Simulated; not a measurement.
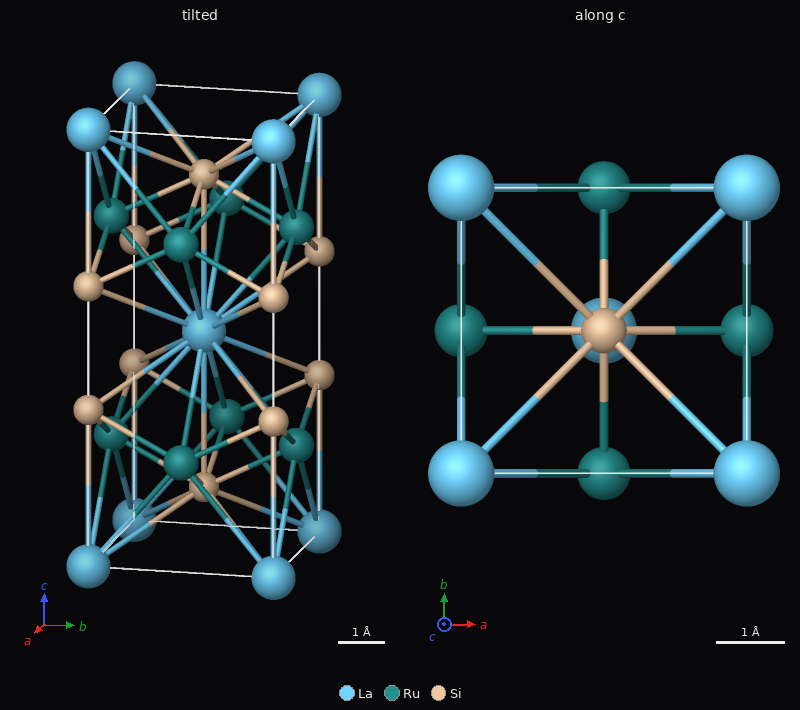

Ball-and-stick drawing of the structure, looking slightly off an axis and along the c axis. The outline marks the conventional unit cell. Cell: a = 4.23 Å, b = 4.23 Å, c = 10.00 Å, α = 90.00°, β = 90.00°, γ = 90.00°.

It goes back to a structure type known for this compound. Earlier steps of the study may have refined or changed the cell and positions. An electronic-structure calculation with the program was run on it.

### Give a description of the structure.

The material is LaSi$_{2}$Ru$_{2}$. The atoms follow space group I4/mmm (No. 139); the Bravais lattice is body-centred tetragonal. It belongs to the family called ThCr₂Si₂ type. The cell holds 10 atoms (2 La, 4 Si, 4 Ru), Z = 2. The neighbours of La are ten Si and eight Ru (about 3.3 to 3.6 Å to Si, 3.3 Å to Ru). Each Si atom is coordinated by five La and four Ru (about 3.3 to 3.6 Å to La, 2.4 Å to Ru). Not all metal-metal contacts are counted. The bonds build a three-dimensional framework.

Computational set-up: DFT r2SCAN, scalar-relativistic, plane waves, PAW, plane-wave cutoff 500 eV, k-points about 0.21 Å⁻¹ apart, Gaussian smearing of 0.05 eV, no spin polarisation.

### Is the electronic structure metallic or gapped?

A metal: bands cross the Fermi level.

### What are the atomic charges by Bader's partition?

La +1.60 e; Si +0.21 e; Ru -1.01 e.

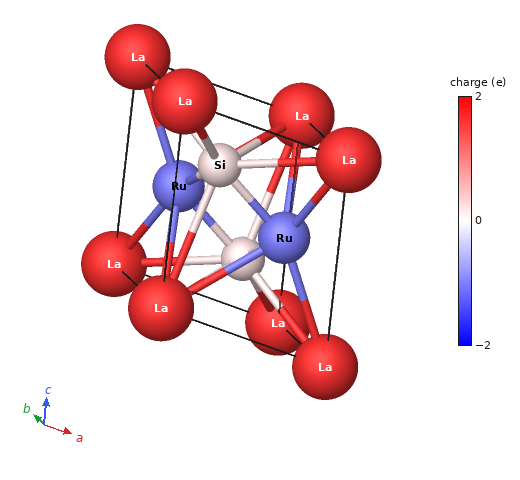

The atoms coloured by those charges. The run's cell of 5 atoms is drawn in a reduced setting, so axes and origin can differ from the first picture.

### Are forces and stress small enough to call this relaxed?

Yes. All forces vanish to within 0.01 eV/Å. The pressure is -0.1 GPa, close to zero.

Run time: the r2SCAN single point behind this (5 atoms in its input) took 87 s (wall time) on 4 threads of Arm Neoverse N1, with a peak memory of 1.3 GiB. Command: `dft run input.yaml --threads 4 --pin off --max-ram 8192MiB --backend cpu --events-out ev --progress --plain --runs-dir out`. The host was shared with other jobs. The program was a development build.
